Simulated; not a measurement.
MgTe8Mo4 (slab)

Input file:

```
crystal:
  lattice:
    - [7.1, 0.0, 0.0]
    - [-3.55, 6.14878, 0.0]
    - [0.0, 0.0, 16.15]
  atoms:
    - { symbol: Mo, position: [0.0, 0.0, 0.1594427] }
    - { symbol: Te, position: [0.3333333, 0.1666667, 0.2569659] }
    - { symbol: Te, position: [0.3333333, 0.1666667, 0.0619195] }
    - { symbol: Mo, position: [0.0, 0.5, 0.1594427] }
    - { symbol: Te, position: [0.3333333, 0.6666667, 0.2569659] }
    - { symbol: Te, position: [0.3333333, 0.6666667, 0.0619195] }
    - { symbol: Mo, position: [0.5, 0.0, 0.1594427] }
    - { symbol: Te, position: [0.8333333, 0.1666667, 0.2569659] }
    - { symbol: Te, position: [0.8333333, 0.1666667, 0.0619195] }
    - { symbol: Mo, position: [0.5, 0.5, 0.1594427] }
    - { symbol: Te, position: [0.8333333, 0.6666667, 0.2569659] }
    - { symbol: Te, position: [0.8333333, 0.6666667, 0.0619195] }
    - { symbol: Mg, position: [0.1514875, 0.822143, 0.3863777] }
basis:
  ecutwfc: 500.0
kpoints:
  mp_grid: { grid: [2, 2, 1] }
hamiltonian:
  xc: r2scan
scf:
  occupations: { method: fermi_dirac, width: 0.05 }
  lower_state_search: "off"
relax:
  f_tol: 0.03
  max_steps: 60
  adjacent_minimum: "off"
output:
  write_density: true
  write_potential: true
  elf: true
  volumetric_format: npy
```

Launched as:

```sh
dft run input.yaml --threads 4 --pin off --max-ram 10240MiB --backend cpu --events-out ev --progress --plain --runs-dir out
```

The fields are those of the run's last geometry, not of the input's.

Computed without spin polarisation.

Level of theory: DFT r2SCAN, scalar-relativistic, plane waves, PAW.

**What can the converged valence pseudo-density and electron localisation function tell about the bonding?**

Te–Mo (2.70 Å): ρ at the midpoint is about 0.47 e/Å³; the ELF is about 0.55 at the midpoint.
Mg–Te (3.31 Å): ρ at the midpoint is about 0.14 e/Å³, with its minimum of 0.1 e/Å³ about 1.2 Å from Mg; the ELF peaks at about 0.70 in the valence shell of Te, 1.3 Å from its nucleus, and is about 0.55 at the midpoint.
Te–Mo (2.75 Å): ρ at the midpoint is about 0.43 e/Å³; the ELF is about 0.55 at the midpoint.

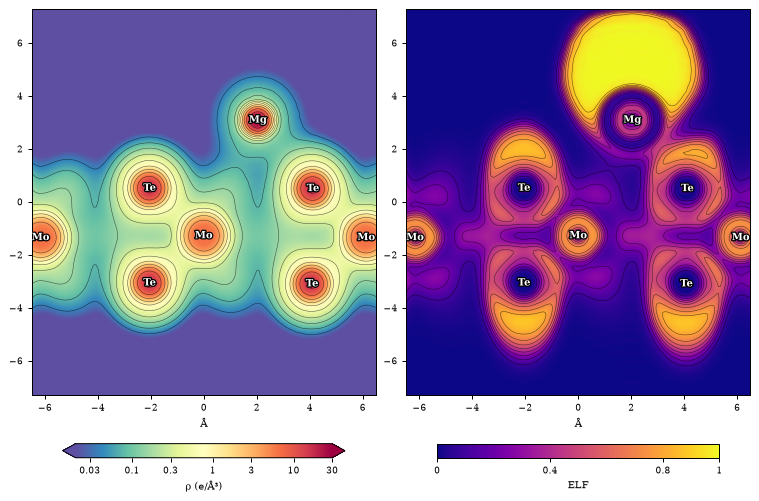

Computed valence pseudo-density and electron localisation function on the (110) plane of the calculation cell, a cut from vacuum to vacuum, in this order. 

The density is the valence pseudo-density of a PAW calculation; it isn't the true density close to the nuclei.

Time and hardware: the r2SCAN relaxation behind this (13 atoms in its input) took 94 s of wall time on 4 threads of Intel Xeon 6975P-C (Granite Rapids), with a peak memory of 3.3 GiB. The host was shared, and the program was a development build.
